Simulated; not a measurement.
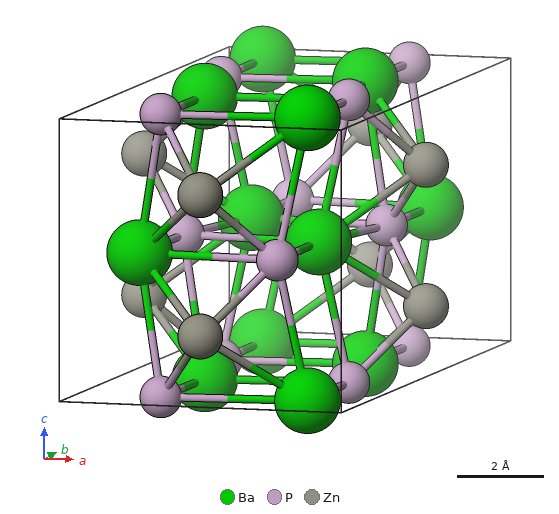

The image is a ball-and-stick drawing of a crystal, viewed slightly off an axis. The conventional unit cell is drawn as a box. Cell: a = 6.89 Å, b = 13.54 Å, c = 6.67 Å, α = 90.00°, β = 90.00°, γ = 90.00°.

This is a generated cell, made by putting these elements into a known structure type (the compound may or may not exist in this form), not relaxed. An electronic-structure calculation with the program was run on it.

Q: Caption:

A: The stoichiometry is Ba$_{2}$ZnP$_{2}$. Its lattice is body-centred orthorhombic, its space group Ibam (No. 72). In the cell are 8 Ba, 4 Zn, 8 P, which makes 4 formula units. Ba is surrounded by six P and two Zn (about 3.4 to 3.5 Å to P, 3.2 Å to Zn). About every P there are six Ba and two Zn (about 3.4 to 3.5 Å to Ba, 2.7 Å to Zn). Each Zn atom is coordinated by four Ba and four P in a distorted cubic arrangement (about 3.2 Å to Ba, 2.7 Å to P). With all bonds counted the structure is a three-dimensional framework. Leaving out the bonds to Ba, what remains is ZnP2 chains along [001].

Calculation details: DFT, PAW plane waves, r2SCAN; an energy cutoff of 500 eV, k-points about 0.22 Å⁻¹ apart, Gaussian smearing of 0.027 eV, no spin polarisation.

Q: Metal or not?

A: A semiconductor at this level, with a gap of 1.03 eV on the k-mesh.

Q: How are the electrons shared out in a Bader analysis?

A: Ba +1.36 e; Zn +0.43 e; P -1.57 e.

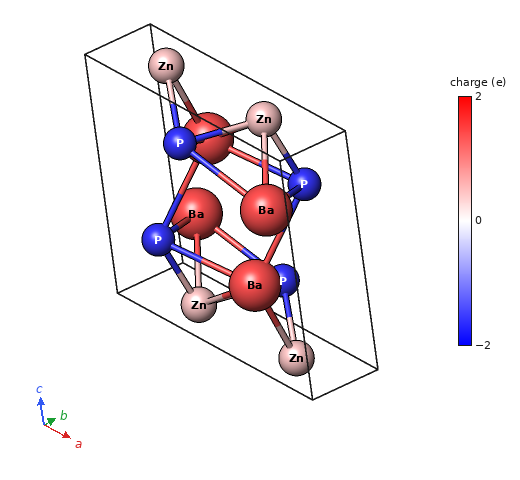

The atoms coloured by those charges. The run's cell of 10 atoms is drawn in a reduced setting, so axes and origin can differ from the first picture.

Q: Can this geometry be taken as optimised?

A: No. The largest force is 0.85 eV/Å, on P. The pressure is -3.4 GPa, so the cell would contract.

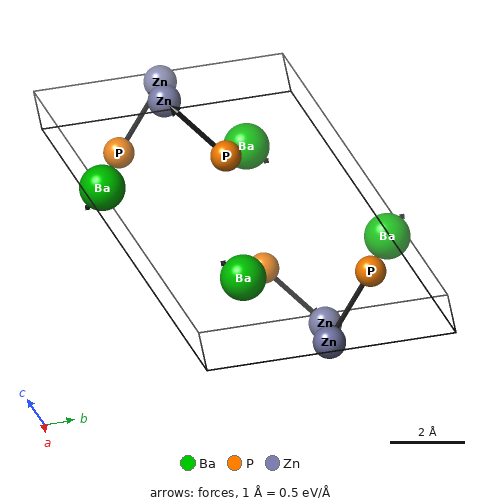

The forces as arrows. The run's cell of 10 atoms is drawn in a reduced setting, so axes and origin can differ from the first picture.

Time and hardware: the run behind this (10 atoms in its input) took 2.6 min of wall time on one thread (processor not recorded). The program was a development build.
